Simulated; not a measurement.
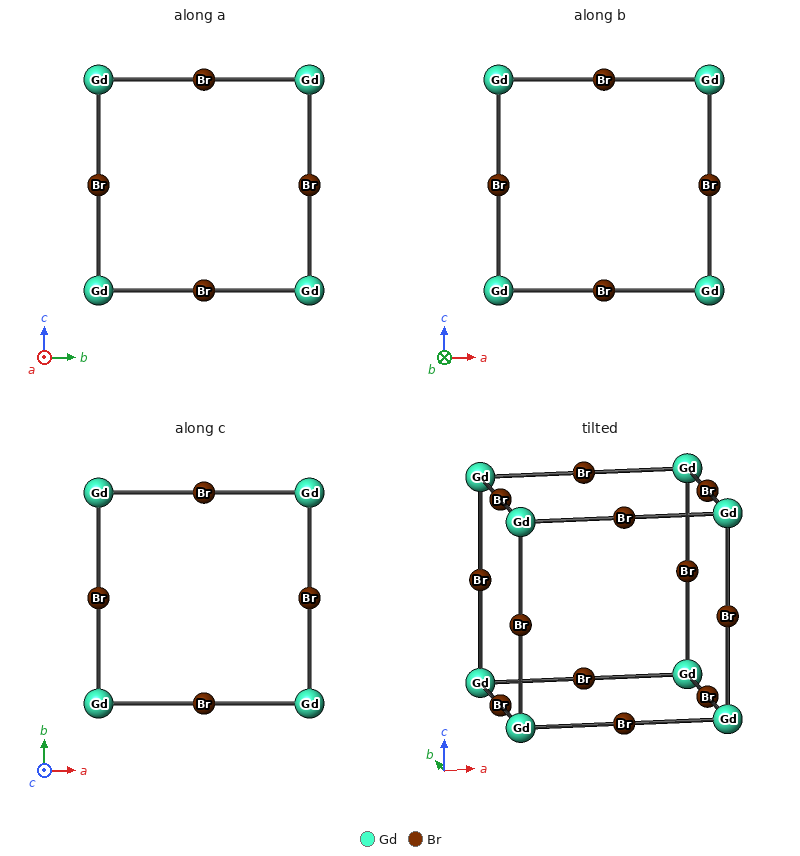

Structure drawing (ball-and-stick), viewed along the a axis, along the b axis, along the c axis and slightly off an axis. Atoms at the boundary of the conventional unit cell (the box) are drawn once for each face, edge or corner they touch.

Lattice parameters: a = 5.653 Å, b = 5.653 Å, c = 5.653 Å, α = 90.00°, β = 90.00°, γ = 90.00°. Put a along x and b in the xy plane.

**Transcribe the picture into a POSCAR file.**

```
Gd Br
1.0
     5.653    0.000    0.000
     0.000    5.653    0.000
     0.000    0.000    5.653
Gd Br
1 3
Direct
  0.0000 0.0000 0.0000
  0.5000 0.0000 0.0000
  0.0000 0.0000 0.5000
  0.0000 0.5000 0.0000
```

The structure was taken from a structure type filled with these elements by a generator (whether the compound takes this form wasn't checked). Earlier steps of the study, as a rule a relaxation of our own, may have changed the cell and positions, so they can lie some per cent off the listed ones. It was run through an electronic-structure code as a DFT input.

The PBE single point behind this (4 atoms in its input) took 7.8 s on 2 threads of Arm Neoverse V2, with a peak memory of 0.51 GiB. Launch command: `dft run input.yaml --threads 2 --pin off --max-ram 2662MiB --backend cpu --events-out ev --progress --plain --runs-dir out`. The host was shared with other jobs. The program was a development build.
